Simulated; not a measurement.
**Nudged elastic band of TiAl32 (part 2 of 2)**

TiAl32 (defect cell, 33 atoms in the cell); DFT r2SCAN, scalar-relativistic, plane waves, PAW, PAW set soft_1, no spin polarisation; cutoff 500 eV, 2×2×2 k-mesh, Gaussian smearing of 0.1 eV. It belongs to a series of runs on one base structure; here: band between the two ends.

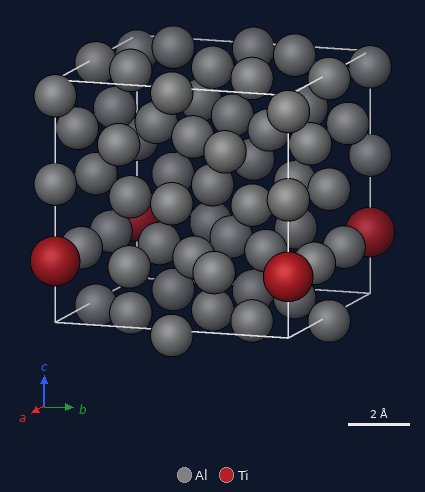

Figure 1. The input geometry (spheres-only view of the cell of the calculation, seen slightly off an axis). An atom can appear more than once, as a periodic image.

```
NEB image 3
preconditioner: auto → Kerker (q_TF=auto, 2.092 Å⁻¹)  [metal: Δε(μ)=0.017 eV  Ē_g=7.009 eV  σ=0.100 eV  W_gap=0.10  n_scr=80 (ndim 8)  ℏωp=16.1 eV  f_vac=0.000  D(μ)=12.93/eV (n_scr^D=80)]
NSCF: frozen V_eff on 8 k-points
the band table was solved once a step of the walk had ended and its energy, with any forces and stress, was formed, with the checks that follow a solve (2785 applications of the Hamiltonian). They found nothing against the state; the energy, forces and stress were not computed again (output.eigenvalues in the input reference)
Free energy (F): -19793.957635 eV
Harris-Foulkes:  -19793.957635 eV  (|F-HF|=1.52e-9)
Internal energy: -19793.892967 eV  (E = F + TS)
E sigma→0 (E₀):  -19793.925301 eV
Entropy (-TS):   -0.064667 eV (-1.960 meV/atom)
Fermi energy:    8.139030 eV
--- Per-component energies (eV) ---
  E_band       = 112.178017
  E_kinetic    = 1026.701266
  E_local      = -1371.664716  (includes V_loc(G=0)·N_el)
  E_nonlocal   = 368.914748
  E_hartree    = 749.284231
  E_xc         = -1237.077889
  E_vxc        = -1171.222536  (∫ρ·V_xc dr)
  E_paw        = -16250.380651  (= ΣΔE_a)
  E_vpaw       = -289.130812  (= ΣTr[D̂ρ^β])
  E_aug_tail   = -0.000003  (compensation charges beyond the density's cutoff)
  E_vtau       = 50.013260  (kinetic-family band-sum trace: ∫τ·v_τ [+ j·A + Jᵃ·Aᵃ] dr)
  E_ewald      = -3077.493039
  E_core_change = -2.176915  (= ΣΔE_core)
  E_smearing   = -0.064667  (= −TS)
  E_closure    = 0.000000  (closes the sum)
  Σ components = -19793.957635   (vs F -19793.957635, Δ=0.00e0)
--- Forces (eV/Å), atoms counted from 1 ---
  atom   1  Al     0.02631689    -0.00642398    -0.02748832
  atom   2  Al    -0.00013755     0.00156326     0.00049295
  atom   3  Al    -0.00532203    -0.00027048    -0.02457891
  atom   4  Al    -0.02309904    -0.00031774    -0.00187919
  atom   5  Al     0.00444134     0.00547578    -0.01462538
  atom   6  Al     0.00067180     0.00138124    -0.00157660
  atom   7  Al    -0.00022393    -0.00139585     0.00065971
  atom   8  Al    -0.02929338     0.02931142     0.02769919
  atom   9  Al     0.01534220     0.00590416    -0.00379982
  atom  10  Al     0.00871940     0.00098210    -0.00686895
  atom  11  Al     0.00153206    -0.00033325     0.02441091
  atom  12  Al    -0.01131286     0.00613597     0.00297525
  atom  13  Al    -0.02301374    -0.00726371     0.03180413
  atom  14  Al    -0.00812365     0.00109118     0.00941952
  atom  15  Al     0.00457063    -0.00335453    -0.01194991
  atom  16  Al     0.00275232    -0.00312062    -0.00065592
  atom  17  Al     0.00353915    -0.00244995    -0.00372574
  atom  18  Al     0.01271245    -0.00384611    -0.00403361
  atom  19  Al     0.01003000     0.02981673    -0.01790854
  atom  20  Al    -0.00032526    -0.00263324    -0.00406305
  atom  21  Al    -0.00947553     0.00103290     0.00800083
  atom  22  Al    -0.00866491    -0.00379326     0.00304294
  atom  23  Al     0.02633396    -0.00028482     0.00524060
  atom  24  Al    -0.00068995     0.00081446    -0.00007721
  atom  25  Al    -0.00206465     0.00122974     0.00138674
  atom  26  Al    -0.00221103    -0.00300106    -0.00600357
  atom  27  Al    -0.00268957    -0.00239235     0.00299615
  atom  28  Al     0.00495903    -0.00343172     0.00094696
  atom  29  Al    -0.00250706     0.00631822     0.01221040
  atom  30  Al     0.00698592     0.00092408    -0.00853942
  atom  31  Al    -0.00079089    -0.00040192     0.00006681
  atom  32  Al    -0.00265730    -0.00410825     0.00968029
  atom  33  Ti     0.00369712    -0.04314884    -0.00326004
  max |Σ_I F_I| component: 9.53e-6 eV/Å
[...]
--- Band table (eV; the first three rows and the last of 8) ---
  k-point 0: bands = ["-50.7519", "-26.0701", "-26.0612", "-26.0595", "-3.5456", "-1.3729", "-1.2806", "-1.2505", "-1.1381", "-1.0820", "-0.8280", "0.8451", "0.8804", "1.0334", "1.0816", "1.1247", "1.1323", "1.1814", "1.2116", "1.3358", "1.3680", "1.4839", "1.7601", "3.0548", "3.2877", "3.3590", "3.4047", "3.7149", "3.7245", "3.8663", "3.9887", "5.0213", "5.0953", "5.1219", "6.0608", "6.3736", "6.6317", "6.7076", "6.7941", "6.9169", "6.9535", "7.1237", "7.2091", "7.2689", "7.3012", "7.3479", "7.4027", "7.4270", "7.4765", "7.7653", "7.8837", "7.9882", "8.0311", "8.3223", "8.3429", "8.3973", "8.4055", "8.9978", "9.0163", "9.0656", "9.2966", "9.3852", "9.4858", "9.5214", "9.5300", "9.5450", "9.6439", "9.6522", "9.7400", "9.7524", "9.7942", "10.0152", "10.0763", "10.3648", "10.4939", "10.5695", "10.7075", "10.8254", "11.0080", "11.0438", "11.2147", "11.4187", "11.5193", "11.5459", "11.6066", "11.7115", "12.3077"]
  k-point 1: bands = ["-50.7519", "-26.0701", "-26.0611", "-26.0595", "-3.0484", "-2.8415", "-0.9042", "-0.8056", "-0.6128", "-0.5883", "-0.5312", "-0.4773", "-0.3765", "-0.1984", "1.5098", "1.5284", "1.5963", "1.7009", "1.7081", "1.7557", "1.8473", "1.8669", "2.0780", "2.2840", "3.7916", "3.8865", "3.9113", "3.9904", "4.0166", "4.1651", "4.2542", "4.3352", "5.4298", "5.5257", "5.5465", "5.7671", "5.8642", "6.0825", "6.1835", "6.3070", "6.3730", "6.3801", "6.3896", "6.4714", "6.8694", "6.9141", "7.0602", "7.2081", "7.3108", "7.5872", "7.7072", "7.7828", "7.7905", "7.9520", "8.0615", "8.1569", "8.4082", "8.7037", "8.8049", "9.1349", "9.1532", "9.1977", "9.4637", "9.4870", "9.7433", "9.7902", "9.9634", "10.1510", "10.2939", "10.5695", "10.7973", "10.8749", "10.9536", "11.0329", "11.4702", "11.6569", "11.9923", "12.0771", "12.1277", "12.1966", "12.3189", "12.3945", "12.4777", "12.4876", "12.5695", "12.8598", "12.9129"]
  k-point 2: bands = ["-50.7519", "-26.0701", "-26.0611", "-26.0595", "-3.0560", "-2.8336", "-0.7948", "-0.7599", "-0.7276", "-0.6750", "-0.5563", "-0.5067", "-0.2833", "-0.1855", "1.3357", "1.5400", "1.5890", "1.6723", "1.6923", "1.8507", "1.8657", "1.9982", "2.1388", "2.2680", "3.8083", "3.8475", "3.8551", "4.0123", "4.0541", "4.0698", "4.1734", "4.3837", "5.4561", "5.5474", "5.6077", "5.7383", "5.9382", "6.0615", "6.1362", "6.1670", "6.2388", "6.2982", "6.4283", "6.7461", "6.8611", "6.9894", "7.0520", "7.2912", "7.3907", "7.5851", "7.6045", "7.6731", "7.6798", "7.8380", "8.1145", "8.1348", "8.3492", "8.6254", "9.1470", "9.1518", "9.1680", "9.5051", "9.5330", "9.5620", "9.7687", "9.8920", "9.9351", "9.9443", "10.0981", "10.4876", "10.6128", "11.0551", "11.1425", "11.1606", "11.2459", "11.3761", "11.7908", "11.8425", "12.1795", "12.3546", "12.4844", "12.4945", "12.4980", "12.7147", "12.7494", "12.9157", "12.9565"]
  k-point 7: bands = ["-50.7519", "-26.0701", "-26.0611", "-26.0595", "-1.9596", "-1.9530", "-1.9116", "-1.8974", "-1.7786", "-1.7163", "-1.5623", "-1.0457", "2.3192", "2.4543", "2.5721", "2.5997", "2.6580", "2.6729", "2.6976", "2.7682", "2.7755", "2.7897", "2.7956", "2.8178", "2.8307", "2.9085", "2.9400", "2.9455", "2.9499", "2.9642", "3.0043", "3.0914", "3.4305", "3.4854", "3.4986", "4.1156", "6.1773", "6.6089", "6.9818", "6.9871", "7.0182", "7.0785", "7.0842", "7.1991", "7.2163", "7.2415", "7.2450", "7.2725", "7.3018", "7.3951", "7.4363", "7.4646", "7.4725", "7.4980", "7.5540", "7.6998", "7.7902", "7.8453", "8.1814", "8.7111", "8.8472", "9.4739", "9.8825", "9.9123", "10.0856", "11.4929", "11.4967", "11.6871", "11.7332", "11.7347", "11.7510", "11.8778", "11.8842", "11.9190", "11.9301", "11.9394", "11.9870", "11.9903", "11.9927", "12.1407", "12.1443", "12.1586", "12.1616", "12.2020", "12.2091", "12.2475", "12.2547"]
this run last wrote the band of iteration 5 to [file]
--- NEB band (7 images, 5 band iterations, 278 SCF iterations) ---
  forward barrier  = 1.164932 eV
  backward barrier = 1.166730 eV
  lagrangian_above_aufbau_ev (what the smearing adds, to first order; not taken off the barriers): saddle image -0.042363 eV, end points -0.057182 and -0.058785 eV
  climbing image's point = of an order that was not read
  energies are F+E_penalty+E_count in eV, relative to image 0
  image     s (Å)  Δ vs image 0  max|band force component| (eV/Å)
      0    0.0000      0.000000                                 —
      1    0.8346      0.178273                          2.285e-2
      2    1.6688      0.884017                          4.573e-2
  *   3    2.5028      1.164932                          4.314e-2
      4    3.3424      0.866891                          4.553e-2
      5    4.1821      0.159932                          2.609e-2
      6    5.0223     -0.001798                                 —
  climbing-image geometry (image 3):
  cell:  # Å, volume = 531.4410 Å³
    - [8.1, 0.0, 0.0]
    - [0.0, 8.1, 0.0]
    - [0.0, 0.0, 8.1]
  atoms:
    - { symbol: Al, position: [0.5225855156247047, -0.0002807641229083789, -0.02291958611924682] }
    - { symbol: Al, position: [0.7522177658847842, 0.25588953101645934, 0.0024910855084677532] }
    - { symbol: Al, position: [0.7617514979923944, -0.0001867768955041863, 0.2606388376009991] }
    - { symbol: Al, position: [0.010239241380334125, -0.00019596595683661158, 0.01179558112132969] }
    - { symbol: Al, position: [0.2547589634606776, 0.26009465650088376, -0.013822084740336917] }
    - { symbol: Al, position: [0.5045175898974656, 0.5003405120399036, -0.004243723298659799] }
    - { symbol: Al, position: [0.7521340974707205, 0.7441312278536018, 0.0023983774977660403] }
    - { symbol: Al, position: [0.3234797060620141, 0.0018560252460143559, 0.17650704095675732] }
    - { symbol: Al, position: [0.5138534816062236, 0.26003408066709616, 0.24527940077544447] }
    - { symbol: Al, position: [0.7501854540643539, 0.49977214360445327, 0.253073839515159] }
    - { symbol: Al, position: [0.48858885248926176, -0.00019010449790459607, 0.4898781004693967] }
    - { symbol: Al, position: [0.7363358909470407, 0.26063561716604816, 0.504471093630974] }
    - { symbol: Al, position: [0.7249162192724786, -0.0002731127017115253, 0.7752923647362543] }
    - { symbol: Al, position: [0.0031801457594452824, 0.49977233785578545, -0.00013648810530025954] }
    - { symbol: Al, position: [0.2547463677930362, 0.7409073954163103, -0.012982018637769821] }
    - { symbol: Al, position: [-0.0009385472967203215, 0.2759586687458208, 0.24816633276320446] }
    - { symbol: Al, position: [0.2637019446766128, 0.4995571154517578, 0.23638072274522595] }
    - { symbol: Al, position: [0.5130048582035175, 0.7409742337876346, 0.2453035983057099] }
    - { symbol: Al, position: [-0.07656029217357004, 0.0019193731173371325, 0.5759825637580467] }
    - { symbol: Al, position: [0.2522318337704943, 0.27626474484213065, 0.5013189509939475] }
    - { symbol: Al, position: [0.5003925239317859, 0.49976601056909975, 0.4969039878612687] }
    - { symbol: Al, position: [0.7372494452242652, 0.7404471491823901, 0.5044388404242443] }
    - { symbol: Al, position: [0.23925687443680627, -0.00018013380268783308, 0.738450037732287] }
    - { symbol: Al, position: [0.49779044976218023, 0.2561412575977043, 0.7480408542468835] }
    - { symbol: Al, position: [0.7458703515991827, 0.5003631493893862, 0.7544426959888113] }
    - { symbol: Al, position: [-0.0021630874096220994, 0.7216013133247986, 0.24688409800787844] }
    - { symbol: Al, position: [-0.012992708736650519, 0.4995751024269325, 0.5131396908314125] }
    - { symbol: Al, position: [0.2535035214901955, 0.7212815159202247, 0.5025404204385775] }
    - { symbol: Al, position: [-0.00444658354359069, 0.2603954601526564, 0.7636030180239807] }
    - { symbol: Al, position: [0.24699300737780142, 0.49976316767785384, 0.7501537134584002] }
    - { symbol: Al, position: [0.49788023980122165, 0.7438673229257396, 0.7481194376076611] }
    - { symbol: Al, position: [-0.004405883922296982, 0.7406846766226981, 0.7626844859133837] }
    - { symbol: Ti, position: [0.12405885310345359, -0.0031427261231661945, 0.3771519999878438] }
```

## The last band as extended XYZ (Å, eV, eV/Å)
```
33
Lattice="8.1000 0.0000 0.0000 0.0000 8.1000 0.0000 0.0000 0.0000 8.1000" Properties=species:S:1:pos:R:3:forces:R:3 image=0 energy=-19795.12257
Al    4.0503   -0.0014   -0.1772    0.0005   0.0025  -0.0075
Al    6.1562    1.9431    0.0854   -0.0163   0.0170  -0.0179
Al    5.5266    0.0017    2.0200   -0.0258   0.0001  -0.0009
Al   -0.0007    0.0018   -0.5331    0.0001  -0.0003  -0.0262
Al    1.9435    1.9417    0.0869    0.0158   0.0175  -0.0186
Al    4.0496    4.0510   -0.0632    0.0005  -0.0011   0.0270
Al    6.1595    6.1578    0.0891   -0.0175  -0.0158  -0.0196
Al    2.5769    0.0016    2.0202    0.0255   0.0001  -0.0012
Al    4.0504    2.2019    2.0293    0.0005   0.0093  -0.0059
Al    5.8985    4.0490    2.0295   -0.0103  -0.0013  -0.0063
Al    4.0504   -0.0022    4.2249    0.0005   0.0039   0.0164
Al    6.1679    1.9312    3.9625   -0.0201   0.0211   0.0175
Al    5.8982   -0.0018    6.0800   -0.0109   0.0032   0.0012
Al    0.0006    4.0491   -0.1772   -0.0010  -0.0013  -0.0074
Al    1.9402    6.1591    0.0905    0.0170  -0.0163  -0.0203
Al   -0.0007    2.5709    2.0199    0.0000   0.0260  -0.0007
Al    2.2010    4.0490    2.0298    0.0118  -0.0013  -0.0069
Al    4.0504    5.8994    2.0300    0.0005  -0.0130  -0.0073
Al   -0.0006    0.0016    4.6181   -0.0001   0.0002   0.0230
Al    1.9320    1.9298    3.9612    0.0197   0.0219   0.0183
Al    4.0497    4.0506    4.1144    0.0002  -0.0005  -0.0252
Al    6.1714    6.1692    3.9593   -0.0222  -0.0201   0.0194
Al    2.2012   -0.0018    6.0800    0.0125   0.0034   0.0013
Al    4.0497    2.0886    6.0723    0.0003  -0.0277   0.0020
Al    6.0112    4.0508    6.0724    0.0273  -0.0007   0.0018
Al   -0.0006    5.5205    2.0202   -0.0001  -0.0253  -0.0014
Al    0.0009    4.0489    4.2250   -0.0016  -0.0011   0.0164
Al    1.9284    6.1706    3.9580    0.0219  -0.0210   0.0203
Al    0.0007    2.2022    6.0800   -0.0013   0.0097   0.0012
Al    2.0891    4.0508    6.0726   -0.0268  -0.0006   0.0015
Al    4.0497    6.0107    6.0728    0.0002   0.0264   0.0013
Al    0.0008    5.8992    6.0801   -0.0014  -0.0137   0.0014
Ti    0.0022   -0.0055    2.0471    0.0006  -0.0016   0.0035
33
Lattice="8.1000 0.0000 0.0000 0.0000 8.1000 0.0000 0.0000 0.0000 8.1000" Properties=species:S:1:pos:R:3:forces:R:3 image=3 energy=-19793.95763
Al    4.2329   -0.0023   -0.1856    0.0263  -0.0064  -0.0275
Al    6.0930    2.0727    0.0202   -0.0001   0.0016   0.0005
Al    6.1702   -0.0015    2.1112   -0.0053  -0.0003  -0.0246
Al    0.0829   -0.0016    0.0955   -0.0231  -0.0003  -0.0019
Al    2.0635    2.1068   -0.1120    0.0044   0.0055  -0.0146
Al    4.0866    4.0528   -0.0344    0.0007   0.0014  -0.0016
Al    6.0923    6.0275    0.0194   -0.0002  -0.0014   0.0007
Al    2.6202    0.0150    1.4297   -0.0293   0.0293   0.0277
Al    4.1622    2.1063    1.9868    0.0153   0.0059  -0.0038
Al    6.0765    4.0482    2.0499    0.0087   0.0010  -0.0069
Al    3.9576   -0.0015    3.9680    0.0015  -0.0003   0.0244
Al    5.9643    2.1111    4.0862   -0.0113   0.0061   0.0030
Al    5.8718   -0.0022    6.2799   -0.0230  -0.0073   0.0318
Al    0.0258    4.0482   -0.0011   -0.0081   0.0011   0.0094
Al    2.0634    6.0014   -0.1052    0.0046  -0.0034  -0.0120
Al   -0.0076    2.2353    2.0101    0.0027  -0.0031  -0.0007
Al    2.1360    4.0464    1.9147    0.0035  -0.0024  -0.0037
Al    4.1553    6.0019    1.9870    0.0127  -0.0038  -0.0040
Al   -0.6201    0.0155    4.6655    0.0100   0.0298  -0.0179
Al    2.0431    2.2377    4.0607   -0.0003  -0.0026  -0.0041
Al    4.0532    4.0481    4.0249   -0.0095   0.0010   0.0080
Al    5.9717    5.9976    4.0860   -0.0087  -0.0038   0.0030
Al    1.9380   -0.0015    5.9814    0.0263  -0.0003   0.0052
Al    4.0321    2.0747    6.0591   -0.0007   0.0008  -0.0001
Al    6.0415    4.0529    6.1110   -0.0021   0.0012   0.0014
Al   -0.0175    5.8450    1.9998   -0.0022  -0.0030  -0.0060
Al   -0.1052    4.0466    4.1564   -0.0027  -0.0024   0.0030
Al    2.0534    5.8424    4.0706    0.0050  -0.0035   0.0010
Al   -0.0360    2.1092    6.1852   -0.0025   0.0063   0.0122
Al    2.0006    4.0481    6.0762    0.0070   0.0009  -0.0085
Al    4.0328    6.0253    6.0598   -0.0008  -0.0004   0.0001
Al   -0.0357    5.9995    6.1777   -0.0027  -0.0041   0.0097
Ti    1.0049   -0.0255    3.0549    0.0037  -0.0431  -0.0033
33
Lattice="8.1000 0.0000 0.0000 0.0000 8.1000 0.0000 0.0000 0.0000 8.1000" Properties=species:S:1:pos:R:3:forces:R:3 image=6 energy=-19795.12436
Al    4.2279   -0.0007    0.0048   -0.0064   0.0000   0.0001
Al    6.0760    2.0877   -0.0020    0.0002   0.0120  -0.0003
Al    6.0728   -0.0006    1.8472   -0.0001  -0.0003   0.0064
Al   -0.1776   -0.0008    0.0050    0.0060   0.0002  -0.0003
Al    2.0245    2.2029    0.0048    0.0000  -0.0066   0.0002
Al    4.1126    4.0512   -0.0020    0.0122   0.0001  -0.0003
Al    6.0759    6.0132   -0.0016    0.0003  -0.0115  -0.0006
Al    2.0270    0.0025    1.4888   -0.0004  -0.0004   0.0021
Al    3.9758    1.9503    2.1011   -0.0016  -0.0015   0.0015
Al    6.0761    4.0513    1.9620    0.0002   0.0002  -0.0119
Al    4.5944    0.0024    4.0462   -0.0034  -0.0004   0.0006
Al    6.0727    2.2028    4.0511    0.0001  -0.0061   0.0003
Al    6.0725   -0.0009    6.2524    0.0004   0.0003  -0.0053
Al   -0.0619    4.0511   -0.0017   -0.0115   0.0003  -0.0005
Al    2.0243    5.8974    0.0050    0.0002   0.0060  -0.0004
Al    0.0755    1.9457    2.1057    0.0010  -0.0015   0.0016
Al    2.0245    4.0471    1.8472   -0.0002  -0.0002   0.0066
Al    3.9701    6.1512    2.1068   -0.0015   0.0009   0.0015
Al   -0.5600    0.0021    4.0467    0.0024  -0.0003   0.0005
Al    2.0270    2.5673    4.0462   -0.0004  -0.0028   0.0006
Al    4.2278    4.0470    4.0512   -0.0061   0.0000   0.0002
Al    6.0726    5.8975    4.0514    0.0003   0.0054  -0.0003
Al    2.0267    0.0020    6.6431   -0.0004  -0.0004  -0.0022
Al    3.9668    1.9413    5.9970   -0.0014  -0.0014  -0.0008
Al    6.0758    4.0510    6.1365    0.0004   0.0005   0.0113
Al    0.0808    6.1553    2.1110    0.0009   0.0009   0.0018
Al   -0.1775    4.0469    4.0514    0.0057   0.0003  -0.0002
Al    2.0267    5.5130    4.0467   -0.0003   0.0026   0.0005
Al    0.0839    1.9372    5.9930    0.0010  -0.0016  -0.0009
Al    2.0243    4.0469    6.2525    0.0002   0.0004  -0.0055
Al    3.9617    6.1593    5.9920   -0.0016   0.0010  -0.0009
Al    0.0886    6.1630    5.9884    0.0011   0.0013  -0.0012
Ti    2.0148   -0.0127    4.0706    0.0027   0.0027  -0.0040
```

## Summary

- outcome: converged
- highest image above the start: 1.165 eV
- highest image above the end: 1.167 eV
- electrons treated: 108
- hardware: 4 threads of Arm Neoverse V1, 24 GiB of memory available, shared host
- wall time: 17 min (CPU time 45 min)
- peak memory: 6 GiB

## Notes

Whether the highest image is a saddle point, and of what order, was not checked.
